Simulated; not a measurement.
System: Ni (space group P6/mmm).

How it was computed, with an electronic-structure code: plane-wave DFT, scalar-relativistic PAW made under PBE with cores redone for the functional, no dispersion; the given relaxed cell is scaled uniformly, energy at zero smearing counts from the unscaled cell, pressure at the given Fermi-Dirac smearing is positive in compression. All runs: spin-polarised.

- smearing width: 0.05 eV
- k mesh: 10×10×15

Settings that differ: r2SCAN: wave cutoff 500 eV; PBE: wave cutoff 420 eV; V(given) differs: r2SCAN 10.71 Å³/atom, PBE 11.12 Å³/atom.

Describe the result: the energy change per atom against V/V(given), with one curve for each functional. The cases: r2SCAN; PBE.

The fitted equilibrium volumes, smallest first, are r2SCAN 10.72, PBE 11.11 Å³/atom. The fitted bulk moduli, smallest first, are PBE 189, r2SCAN 209 GPa.

r2SCAN:
| V/V(given) | energy change per atom (meV) |
| --- | --- |
| 0.88 | 131 |
| 0.92 | 54 |
| 0.96 | 13 |
| 1.00 | 0 |
| 1.04 | 10 |
| 1.08 | 38 |
| 1.12 | 80 |

PBE:
| V/V(given) | energy change per atom (meV) |
| --- | --- |
| 0.88 | 119 |
| 0.92 | 48 |
| 0.96 | 11 |
| 1.00 | 0 |
| 1.04 | 10 |
| 1.08 | 37 |
| 1.12 | 77 |

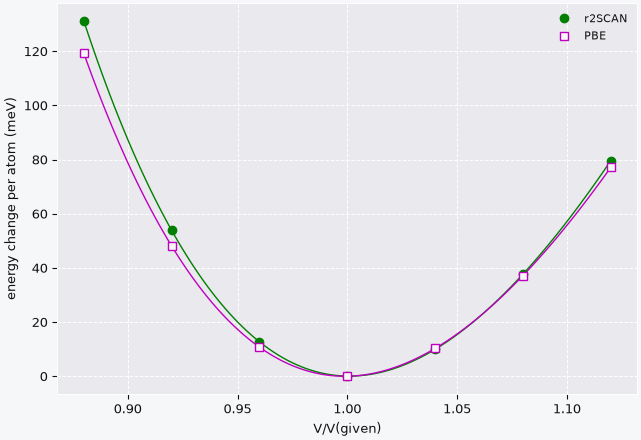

Caveats: search for a lower magnetic state is off.

Wall time of the runs with 3 atoms in the input: PBE equation of state (7 runs), 33 to 51 s each; r2SCAN equation of state (7 runs), 84 s to 2.3 min each. They ran on one thread of Intel Xeon Platinum 8259CL (Skylake/Cascade Lake). Each time covers all that its run computed. The hosts were shared, and the program was a development build.
